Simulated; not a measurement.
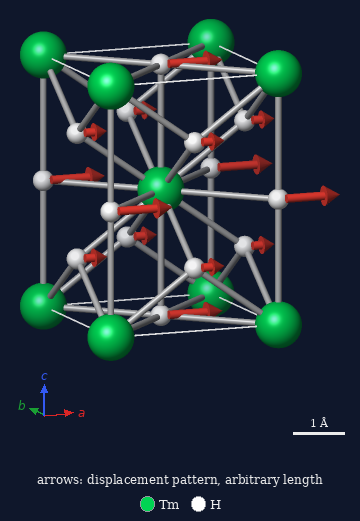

One vibrational mode of solid TmH₃ (a generated structure) at the zone centre. The red arrows are the displacements of the atoms (eigenvector over the root of the mass), of arbitrary overall length and sign. A ball-and-stick model of the conventional cell (2 times the calculation's cell), seen slightly off an axis. Lengths and directions refer to the drawn axes.

Computed with an electronic-structure code, DFT PBE, scalar-relativistic, plane waves, PAW; 4f electrons in the core of a trivalent norm-conserving potential. Set-up: plane-wave cutoff 690 eV; k-point mesh 18 × 18 × 18; occupations fermi dirac; smearing width 0.15 eV; no spin polarisation.

The frequencies depend somewhat on the k-mesh and the smearing.

> Give the symmetry, activity and frequency of this mode.

This is the E_u mode (doubly degenerate; one member of the set is drawn) at 239i cm⁻¹, optical level 2 of 3, counted from below (close levels taken together), infrared-active by symmetry. The Tm atoms hardly move; the kinetic energy is shared as H 99 %, Tm 1 %. In this calculation the crystal has no gap, so free carriers would screen its infrared response. The frequency is imaginary, so the structure is unstable against this distortion. Freezing in the drawn pattern lowers the space group from I4/mmm to Imm2 (No. 44).

Cost: the PBE phonon run behind this took 11 min of wall time on one thread of Intel Xeon at 2.5 GHz (Skylake/Cascade Lake), with a peak memory of 1.7 GiB. The command was `dft run input.yaml --threads 1 --pin off --max-ram 2560MiB --backend cpu --events-out ev --progress --plain --runs-dir out`. The host was shared, so the time is rough. The program was a development build.
